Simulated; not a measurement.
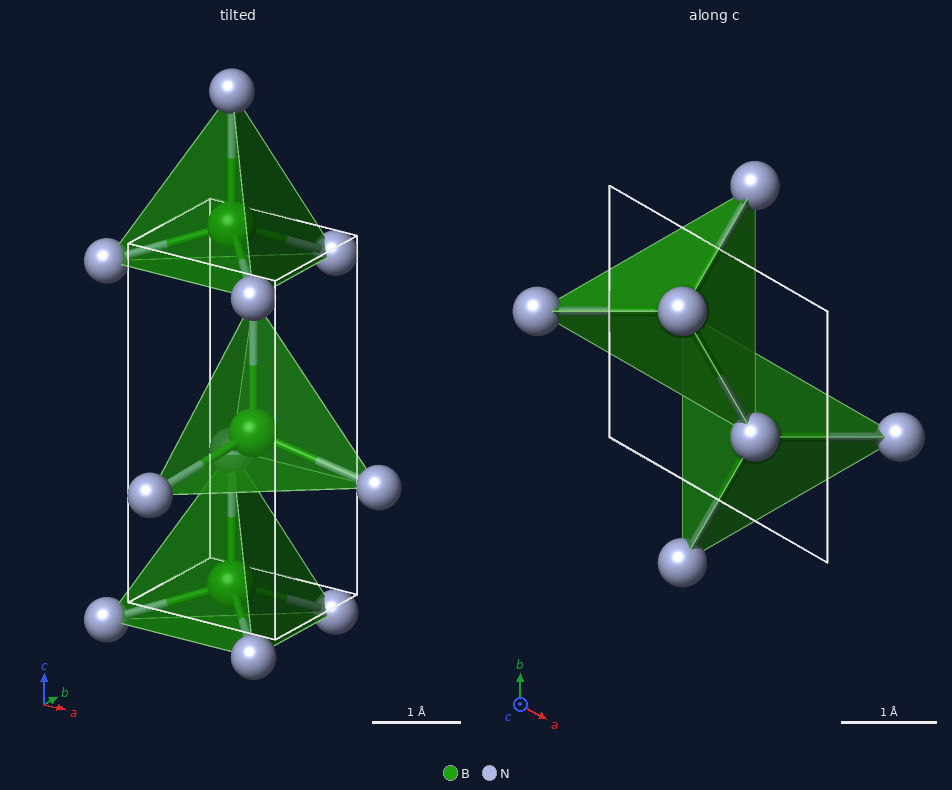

The figure gives a polyhedral picture of the atoms, viewed slightly off an axis and along the c axis. The edges of the conventional unit cell are marked. Some neighbours outside the box are added.

BN, wurtzite, space group P6_3mc (No. 186), a = 2.646 Å, b = 2.646 Å, c = 4.190 Å, α = 90.00°, β = 90.00°, γ = 120.00°. The initial geometry was a structure type filled with these elements by a generator (whether the compound takes this form wasn't checked). The cell was then strained or its atoms displaced on purpose. The program was used for an electronic-structure calculation on it.

This one geometry was computed with an electronic-structure code (DFT, plane waves, PAW) at three levels of theory: r2SCAN, PBE and HSE06. It was relaxed with r2SCAN and then strained.

Q: Which level gives the highest pressure at this volume, and what does that say about its equilibrium volume?

A: Highest: PBE (-19.5 GPa), which points to the largest equilibrium volume. Lowest, with the smallest volume: HSE06 (-28.5 GPa). Levels within 0.5 GPa of each other can't be told apart.

Q: How does the band gap change with the level of theory?

A: PBE: a gap of 5.41 eV, indirect; r2SCAN: a gap of 5.95 eV, indirect; HSE06: a gap of 6.72 eV, indirect.

Q: Collect the results in a table.

A:
| level | cutoff (eV) | k-mesh of the run's cell | gap (eV) | pressure (GPa) |
| --- | --- | --- | --- | --- |
| r2SCAN | 500 | 12×12×6 | 5.95 | -24.3 |
| PBE | 420 | 12×12×6 | 5.41 | -19.5 |
| HSE06 | 420 | 9×9×4 | 6.72 | -28.5 |

Gaps are taken on the k-mesh or band path of each run.

Wall time of the runs with 4 atoms in the input: PBE single point, 0.86 s; r2SCAN single point, 1.9 s; HSE06 single point, 16 s. They ran on 4 threads of Arm Neoverse V2. Launch command: `dft run input.yaml --threads 4 --pin off --max-ram 4608MiB --backend cpu --events-out ev --progress --plain --runs-dir out`. Each time covers all that its run computed. The hosts were shared with other jobs. The program was a development build.
